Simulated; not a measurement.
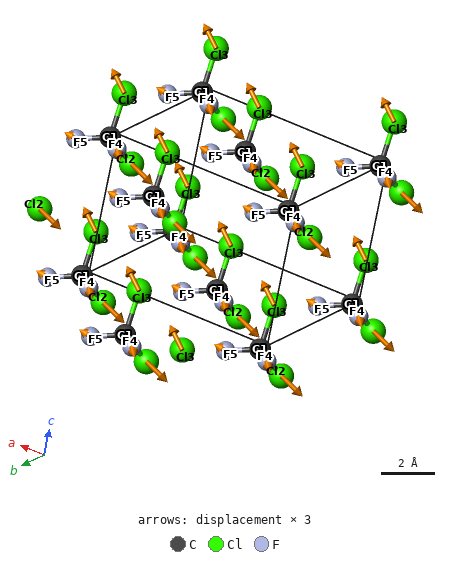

A relaxation of solid CCl$_{2}$F$_{2}$ (built on the MgH2O2-5 type type). The starting structure is drawn; orange arrows show the displacements (the part carried along by the change of the cell is left out), 3 times their true length.

A ball-and-stick model of the conventional cell (2 times the calculation's cell), repeated 1 × 2 × 1 with one cell outlined, seen from a free direction. Lengths and directions refer to the drawn axes.

The calculation used an electronic-structure code, DFT, r2SCAN+rVV10, plane waves, PAW. Set-up: plane-wave cutoff 500 eV; k-point mesh 6 × 6 × 4; occupations fermi dirac; smearing width 0.03 eV; no spin polarisation; cell and atoms relaxed; force threshold 0.01 eV/Å; at most 120 steps.

Q: Which element moves most?

A: Chlorine: up to 0.38 Å, against 0.17 Å for fluorine.

Q: What did the optimiser do to the structure, and how much energy did it gain?

A: The largest moves relative to the cell, 0.38 Å, are those of Cl2 and Cl3. Cl3 goes along [3 −1 3]. By element the largest moves are Cl 0.38 Å, F 0.17 Å, C 0.01 Å. The drawn cell changes as follows: a 9.247 → 8.010 Å (−13.4 %), b 5.184 → 4.698 Å (−9.4 %), c 6.584 → 6.083 Å (−7.6 %), β 102.9° → 119.8°; the volume changes by −35.5 %. The space group stays C2 (No. 5). After 14 accepted moves (18 points after the start) the energy has fallen by 32.8 meV per atom. Largest force component: 0.13 eV/Å at the start, 0.0022 eV/Å at the end. The pressure goes from −0.47 to −0.01 GPa. The line search rejected the trial steps at points 4, 10 of the run, counted from 0. The SCF was repeated twice at an unchanged geometry on a basis and grid sized afresh for the cell, which shifted the energy by 3.1 meV per atom at most. Cost: 4 min on 2 threads of Intel(R) Xeon(R) 6975P-C (Granite Rapids) (shared host), peak memory 1 GiB.
